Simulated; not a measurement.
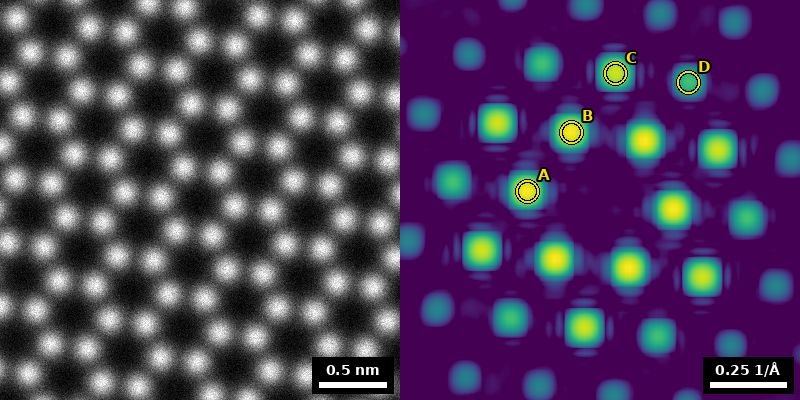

iDPC-like image of GeSe (P6_3mc, No. 186) along [001]. Simulated as the projected potential of neutral atoms (B = 0.8 Å²) blurred by a 1.25 Å probe, the thin-sample limit of integrated differential phase contrast. The display is stretched by a gamma of 0.8; percentages refer to the linear signal. Shot noise was added. Structure used: coordinates from a relaxation with DFT, PAW plane waves, pbe; the starting structure was generated, so it need not be a known form of this composition.

The right panel is the modulus of the image's Fourier transform on a logarithmic scale.

a = 4.786 Å, b = 4.786 Å, c = 5.880 Å, α = 90.00°, β = 90.00°, γ = 120.00°

Question: Index the marked spots and give their plane spacings (the zone axis points at the viewer; indices equivalent by symmetry, or all signs reversed, are as good).

Answer: A: (0 -1 0), d = 4.14 Å; B: (-1 0 0), d = 4.14 Å; C: (-2 1 0), d = 2.39 Å; D: (-2 2 0), d = 2.07 Å. A and B enclose 60°, and every spot obeys the zone law hu + kv + lw = 0 for [001].

The run behind this (4 atoms in its input) needed 93 s (wall time) on 2 threads (processor not recorded). Command: `dft run input.yaml --threads 2 --pin off --max-ram 3584MiB --backend cpu --events-out ev --progress --plain --runs-dir out`. The program was a development build.
